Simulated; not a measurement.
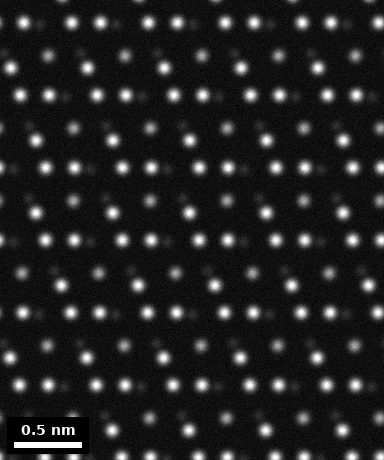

HAADF-like image of Tl3SbS3 (R3m, No. 160) along [211]. The image is simulated as a sum over atoms of Z^1.7, blurred by a 0.61 Å probe (no channelling). The display is stretched by a gamma of 0.65; percentages refer to the linear signal. Shot noise was added.

One planar defect was built into the perfect crystal by geometry alone, without relaxation. Host structure: the end point of a relaxation (final pressure about 5 GPa) with DFT, PAW plane waves, pbe; the starting structure was generated, so it need not be a known form of this composition.

> Find the planar defect and say what kind it is.

A planar fault (a stacking fault or antiphase boundary) runs horizontally about 14 Å below the top edge. The part above it is shifted along the boundary by 1/3 of the 5.65 Å repeat of the rows (1.9 Å to the right, the same as 3.8 Å to the left); both parts keep the same orientation.

Run time: the run behind this (7 atoms in its input) needed 99 s of wall time on 2 threads (processor not recorded). The command was `dft run input.yaml --threads 2 --pin off --max-ram 2560MiB --backend cpu --events-out ev --progress --plain --runs-dir out`. The program was a development build.
